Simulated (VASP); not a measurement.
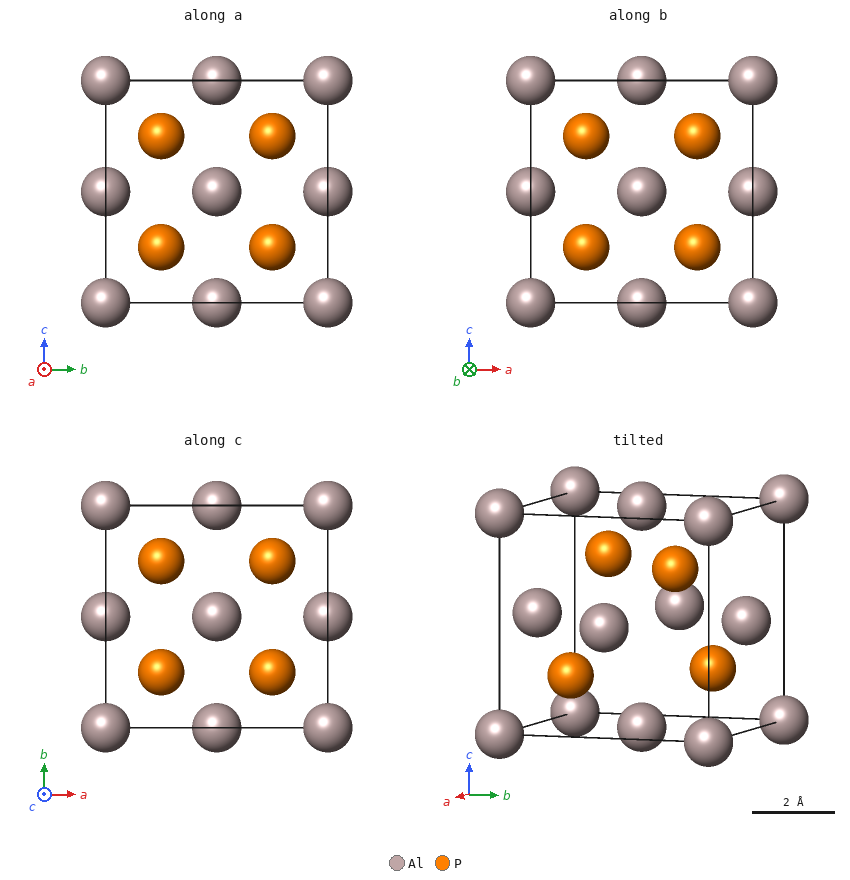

An orthographic spheres-only view of the structure, along the a axis, along the b axis, along the c axis and slightly off an axis. The conventional unit cell is outlined; an atom on or near a face, edge or corner is repeated at each equivalent position.

Lattice parameters: a = 5.460 Å, b = 5.460 Å, c = 5.460 Å, α = 90.00°, β = 90.00°, γ = 90.00°. Put a along x and b in the xy plane.

**Set out the cell and atoms as a POSCAR file.**

```
Al P
1.0
     5.460    0.000    0.000
     0.000    5.460    0.000
     0.000    0.000    5.460
Al P
4 4
Direct
  0.0000 0.0000 0.0000
  0.0000 0.5000 0.5000
  0.5000 0.0000 0.5000
  0.5000 0.5000 0.0000
  0.2500 0.2500 0.7500
  0.2500 0.7500 0.2500
  0.7500 0.2500 0.2500
  0.7500 0.7500 0.7500
```

Its origin is a structure type filled with these elements by a generator (whether the compound takes this form wasn't checked). Earlier steps of the study may have refined or changed the cell and positions. It went into a calculation with VASP.
